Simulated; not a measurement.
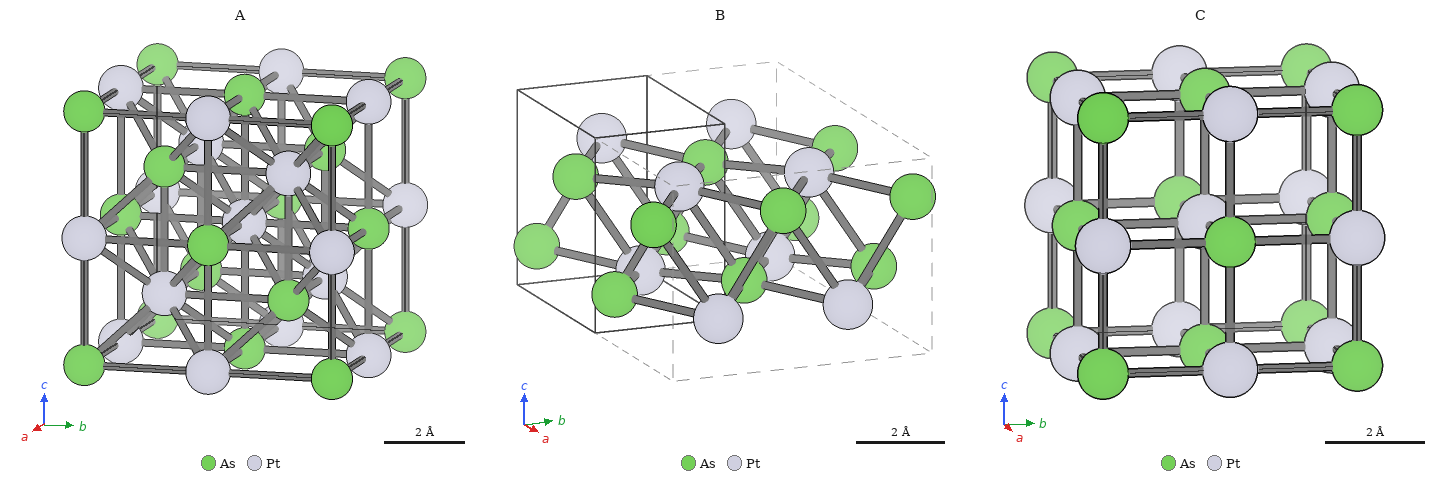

Three structures of AsPt, each relaxed to rest (conventional cells in solid outline, small ones repeated, each panel with its own scale). Method: DFT PBE, scalar-relativistic, plane waves, PAW, without spin polarisation.

> What are the structures shown?

A: 16 atoms a cell on a face-centred cubic lattice, Fd-3m; B: 4 atoms a cell on a primitive orthorhombic lattice, Pmma; C: rock salt (NaCl type), Fm-3m.

> Rank them by energy, lowest first.

C, then B (+115 meV/atom) and A (+391 meV/atom), energies at zero smearing.

> Collect the results in a table.

| panel | structure | E − E(lowest) (meV/atom) | volume (Å³/atom) | gap (eV) |
| --- | --- | --- | --- | --- |
| C | Fm-3m | 0 | 17.9 | metal |
| B | Pmma | 115 | 16.8 | metal |
| A | Fd-3m | 391 | 17.0 | metal |

Some of these may be structure types tried for this composition rather than known phases, and the most stable form need not be among them. Gaps are taken on the k-mesh, the band path or extra points of each run.

Timing: 3 timed runs behind this (PBE cell relaxation; inputs of 2 to 4 atoms) took 42 s to 4.6 min of wall time each, on one thread of Intel Xeon Platinum 8375C (Ice Lake). The hosts were shared with other jobs. The program was a development build.
